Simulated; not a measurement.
## Electronic structure of LiTa₃O₄ in real space

```
Li Ta O
1.0
     2.87516    0.00286   -0.00540
    -0.08532    2.92224    0.00471
    -0.37829   -0.49998   10.85217
Li Ta O
1 3 4
Direct
  0.79504 0.98093 0.85975
  0.63427 0.05828 0.38407
  0.34353 0.43958 0.59789
  0.08712 0.51295 0.08630
  0.85752 0.95505 0.68357
  0.59522 0.02210 0.14352
  0.56490 0.48902 0.94878
  0.12240 0.54209 0.29610
```

Space group P1; a cell that goes back to a database of computed crystals (as listed there, or changed since), not necessarily the ambient phase; a generated structure, not necessarily the stable one.

Theory: DFT PBE, spin-orbit coupling, plane waves, PAW.

The density is the valence pseudo-density of a PAW calculation; it isn't the true density close to the nuclei.

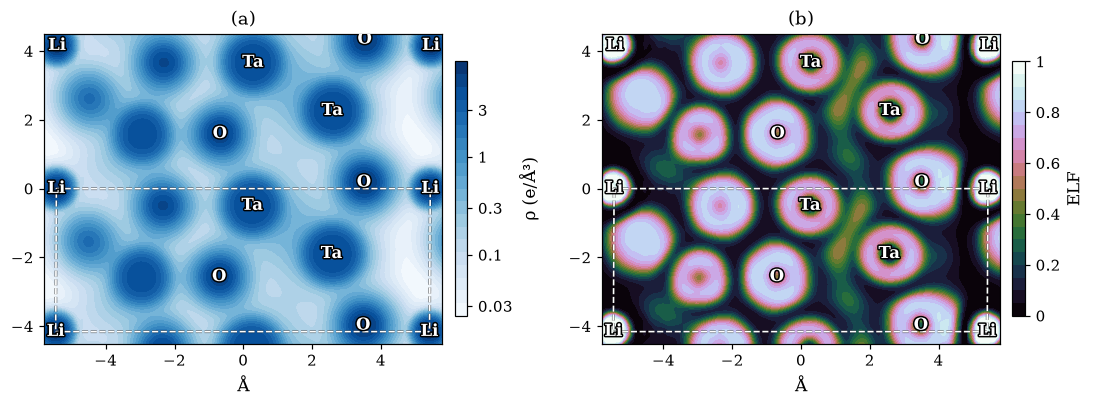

Figure 1. (a) valence electron density; (b) electron localisation function on the (110) plane of the conventional cell.

Question: Interpret the plot.

Answer: The plane passes through Li, Ta and O nuclei. Atoms just off the plane (Ta, 0.4 Å away and O, 0.3 Å away) can leave unmarked features too. Ta–Ta (2.70 Å): ρ at the midpoint is about 0.46 e/Å³; the ELF is about 0.45 at the midpoint. Li–O (1.93 Å): the density is about 0.4 e/Å³ at the midpoint; the ELF peaks at about 0.85 in the valence shell of O, 0.7 Å from its nucleus, and is about 0.60 at the midpoint. Between the atoms the lowest density in this plane is 0.02 e/Å³. The features right at Li and Ta lie inside the PAW spheres, where the map follows smoothed inner orbitals and isn't to be read closely.

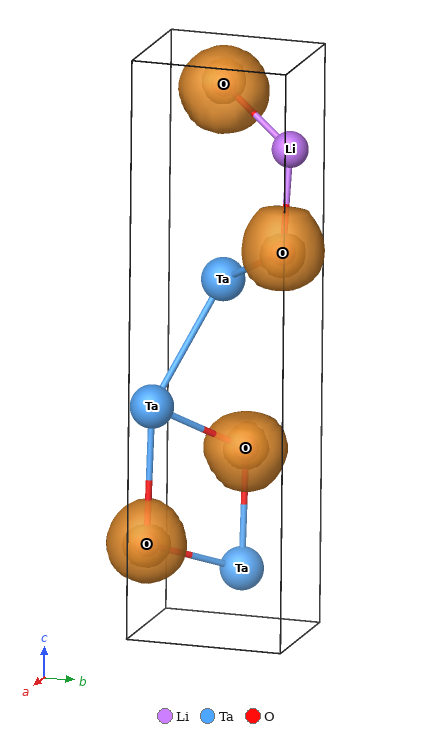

Figure 2. Isosurface of the electron localisation function at 0.75 (orange), seen slightly off an axis. Only the valence region is drawn (cores and ρ < 0.01 e/Å³ removed). Sticks mark near contacts.

Question: What do the ELF domains correspond to?

Answer: At this value the surface marks out four regions wrapped around O (the valence shell of each), counted in one cell of 8 atoms. Any copies at cell faces, edges or corners count once. Along the contacts the grid gives the following. Li–O (1.89 Å): the ELF peaks at about 0.85 in the valence shell of O, 0.6 Å from its nucleus, and is about 0.55 at the midpoint. Ta–O (2.07 Å): the ELF peaks at about 0.80 in the valence shell of O, 0.6 Å from its nucleus, and drops to about 0.20 between the two atoms: no localised pair shows between them.

Question: Does the calculation make it a metal, or give it a gap?

Answer: It has no gap at the Fermi level in this calculation; for some compounds with open d or f shells that is a failure of the functional, or of the magnetic order tried, and not a property.

Cost: the PBE single point with spin-orbit coupling behind this (8 atoms in its input) took 14 min of wall time on one thread of Intel Xeon at 2.7 GHz, with a peak memory of 2.2 GiB. Launch command: `dft run input.yaml --threads 1 --pin off --max-ram 2560MiB --backend cpu --events-out ev --progress --plain --runs-dir out`. The host was shared, and the program was a development build.
